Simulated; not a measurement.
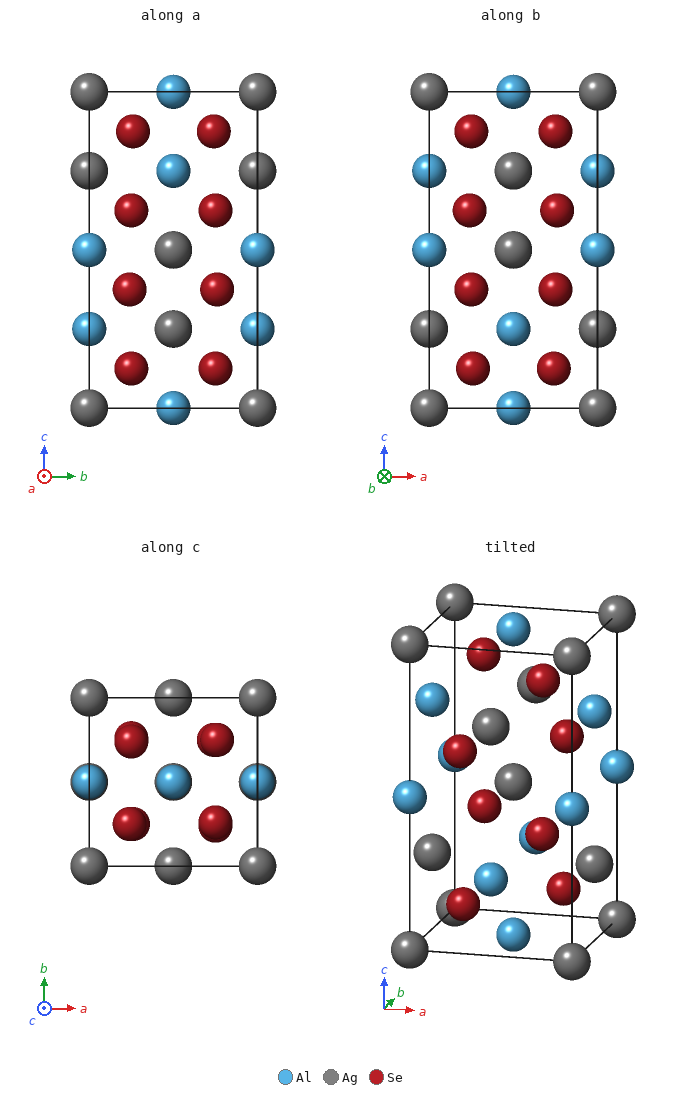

Shown here is a spheres-only view of the crystal, taken along the a axis, along the b axis, along the c axis and slightly off an axis. The lines enclose the conventional unit cell; boundary atoms appear with their images.

Lattice parameters: a = 5.9691 Å, b = 5.9691 Å, c = 11.2158 Å, α = 90.000°, β = 90.000°, γ = 90.000°.

From the views, write a CIF with its space group and independent sites, with free fractional coordinates to two decimals.

```cif
data_structure
_symmetry_space_group_name_H-M 'I -4 2 d'
_symmetry_Int_Tables_number 122
_cell_length_a 5.9691
_cell_length_b 5.9691
_cell_length_c 11.2158
_cell_angle_alpha 90.000
_cell_angle_beta 90.000
_cell_angle_gamma 90.000
_cell_volume 399.62
loop_
_atom_site_label
_atom_site_type_symbol
_atom_site_symmetry_multiplicity
_atom_site_Wyckoff_symbol
_atom_site_fract_x
_atom_site_fract_y
_atom_site_fract_z
_atom_site_occupancy
Al1 Al 4 b 0.50 0.50 0.00 1
Ag1 Ag 4 a 0.00 0.00 0.00 1
Se1 Se 8 d 0.26 0.25 0.1250 1
```

Shown is a generated cell, made by putting these elements into a known structure type (the compound may or may not exist in this form), as it stood before any relaxation. A calculation with the program used it as input.

At this level of theory the cell isn't at rest (force components up to 1.2 eV/Å), so its distances can differ from those at equilibrium, the more so the softer the solid.

The run behind this (8 atoms in its input) took 88 s (wall time) on one thread (processor not recorded). The program was a development build.
